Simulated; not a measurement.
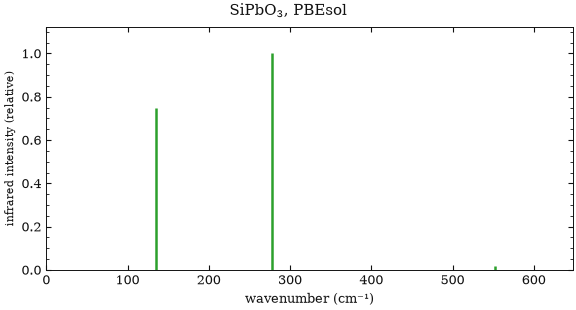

Method: perturbation theory at the zone centre of a relaxed insulator, optical modes (intensities summed over a level), dielectric tensors and Born charges, a negative frequency is imaginary, spin-unpolarised plane waves. Level: PBEsol, no spin-orbit coupling.

periodic directions 3; potentials PAW; wave cutoff 420 eV; k mesh 6×6×6.

Starting cell:
```cif
data_structure
_symmetry_space_group_name_H-M 'P 1'
_symmetry_Int_Tables_number 1
_cell_length_a 3.7053
_cell_length_b 3.7053
_cell_length_c 3.7053
_cell_angle_alpha 90.000
_cell_angle_beta 90.000
_cell_angle_gamma 90.000
_cell_volume 50.87
loop_
_atom_site_label
_atom_site_type_symbol
_atom_site_fract_x
_atom_site_fract_y
_atom_site_fract_z
_atom_site_occupancy
Pb1 Pb 0.00000 0.00000 0.00000 1
Si1 Si 0.50000 0.50000 0.50000 1
O1 O 0.50000 0.50000 0.00000 1
O2 O 0.50000 0.00000 0.50000 1
O3 O 0.00000 0.50000 0.50000 1
```

**Figure.** Infrared spectrum of the zone-centre phonons for SiPbO₃, space group Pm-3m (No. 221) (cell built by us, not taken from a database). The spectrum is scaled to its strongest line. These are zero-field (TO) frequencies; inactive modes don't show.

The strongest infrared line is at 277.6 cm⁻¹, followed by 134.7 (75 % of it).

Note: response not fully shown to be converged on the k mesh.

Run time: the PBEsol phonon run behind this took 52 s of wall time on 2 threads (processor not recorded). The command was `dft run input.yaml --threads 2 --pin off --max-ram 29491MiB --backend cpu --events-out ev --progress --plain --runs-dir out`. The program was a development build.
